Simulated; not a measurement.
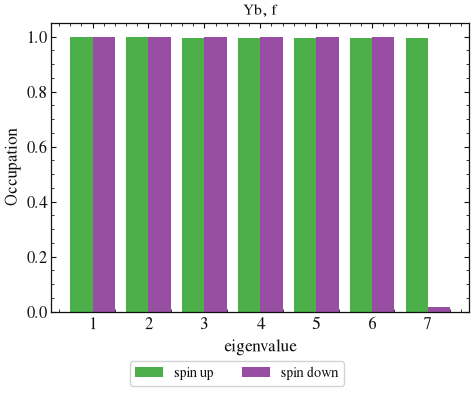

Eigenvalues of the local occupation matrix of the f shell (Löwdin-orthogonalised atomic projectors).

System: YbP, space group Fm-3m (No. 225), 4 atoms in the cell, a structure borrowed from another compound.

```cif
data_structure
_symmetry_space_group_name_H-M 'Fm-3m'
_symmetry_Int_Tables_number 225
_cell_length_a 5.5727
_cell_length_b 5.5727
_cell_length_c 5.5727
_cell_angle_alpha 90.000
_cell_angle_beta 90.000
_cell_angle_gamma 90.000
_cell_volume 173.06
loop_
_atom_site_label
_atom_site_type_symbol
_atom_site_symmetry_multiplicity
_atom_site_Wyckoff_symbol
_atom_site_fract_x
_atom_site_fract_y
_atom_site_fract_z
_atom_site_occupancy
Yb1 Yb 4 a 0.00000 0.00000 0.00000 1
P1 P 4 b 0.50000 0.00000 0.00000 1
```

Computed with an electronic-structure code: DFT with r2SCAN, PAW plane waves, Ueff = 6.84 eV on Yb f, spin-polarised, 5×5×5 k mesh, 500 eV cutoff, Fermi-Dirac smearing of 0.1 eV.

What configuration do these occupations show?

Answer. Counting eigenvalues over 0.6 as filled, Yb has 13 filled f states (f¹³), 7 up and 6 down; the eigenvalues sum to 13.0.

The structure was built from a prototype or by substitution, so it need not be a known phase. Spin-orbit coupling is left out, which matters for Yb.

The run behind this (4 atoms in its input) took 2.6 min of wall time on one thread (processor not recorded). The program was a development build.
